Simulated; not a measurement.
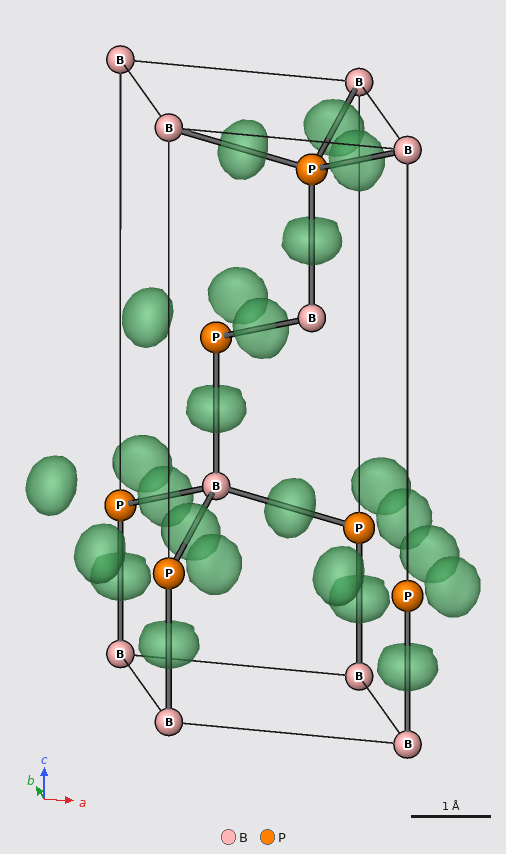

Figure 1: BP. Isosurface of the ELF at 0.9 (green), seen slightly off an axis. Only the valence region is drawn (cores and ρ < 0.01 e/Å³ removed). Sticks mark near contacts.

Space group F-43m; a generated structure, not necessarily the stable one.

The calculation used DFT PBE, scalar-relativistic, plane waves, PAW.

Core electrons are frozen (PAW), and the valence fields are smoothed inside the atomic spheres.

### Describe the localisation domains.

The surface consists of twelve regions between bonded B–P atoms (shared pairs), counted in one cell of 6 atoms. Any copies at cell faces, edges or corners count once. Profiles from the grid: B–P (1.97 Å): the ELF peaks at about 0.95 between the atoms: a shared electron pair.

Timing: the PBE cell relaxation behind this (6 atoms in its input) took 2.3 min on one thread of Intel Xeon at 2.5 GHz (Skylake/Cascade Lake), with a peak memory of 0.43 GiB. The host was shared, so the time is rough. The program was a development build.
